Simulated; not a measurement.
# WSe$_{3}$: what the fields show

```xyz
8
Lattice="6.7027 0.0000 0.0000 0.0000 6.7027 0.0000 0.0000 0.0000 6.7632" Properties=species:S:1:pos:R:3 pbc="T T T"
W     3.3513    0.0000    6.1306
W     0.0000    3.3513    0.6326
Se    1.6757    5.0270    0.0000
Se    5.0270    5.0270    0.0000
Se    5.0270    1.6757    0.0000
Se    1.6757    1.6757    0.0000
Se    3.3513    0.0000    3.8659
Se    0.0000    3.3513    2.8974
```

Space group P4/nmm; a structure generated by program, which may or may not match a known phase.

The calculation used DFT PBE, scalar-relativistic, plane waves, PAW.

Core electrons are frozen (PAW), and the valence fields are smoothed inside the atomic spheres.

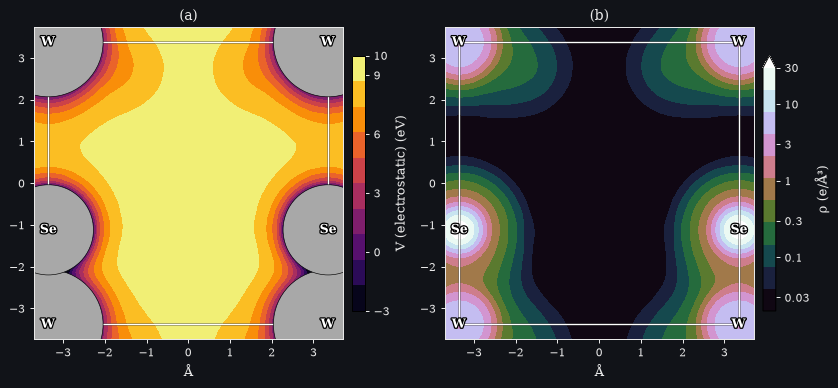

Figure 1. (a) electrostatic potential (local pseudopotential plus Hartree) felt by an electron; (b) valence charge density (pseudo) on the (100) plane of the conventional cell. Grey discs cover the atomic cores in the potential map.

### Describe what can be read from this map.

Atoms in the plane: W and Se. W–Se (2.26 Å): ρ is about 0.9 e/Å³ halfway. The density dies away to nearly zero in the voids. Outside the cores the potential energy rises away from the atoms and is highest about 3.2 Å from the nearest atoms; its zero is arbitrary.

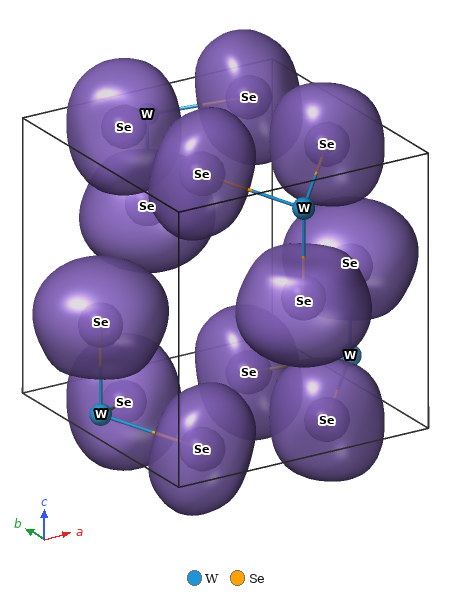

Figure 2. Isosurface of the ELF at 0.6 (purple), seen at an oblique angle. Only the valence region is drawn (cores and ρ < 0.01 e/Å³ removed). Sticks mark near contacts.

### Where are the electrons localised?

The ELF exceeds this value in six regions wrapped around Se (the valence shell of each), counted in one cell of 8 atoms. Regions shared between cells count once. Along the contacts the grid gives the following. W–Se (2.26 Å): the ELF is about 0.50 at the midpoint. W–Se (2.45 Å): the ELF is about 0.40 at the midpoint.

### Does the calculation make it a metal, or give it a gap?

It has no gap at the Fermi level in this calculation; for some compounds with open d or f shells that is a failure of the functional, or of the magnetic order tried, and not a property.

Cost: the PBE cell relaxation behind this (8 atoms in its input) took 19 min of wall time on one thread of Arm Neoverse V2, with a peak memory of 1 GiB. The command was `dft run input.yaml --threads 1 --pin off --max-ram 2560MiB --backend cpu --events-out ev --progress --plain --runs-dir out`. The host was shared, so the time is rough. The program was a development build.
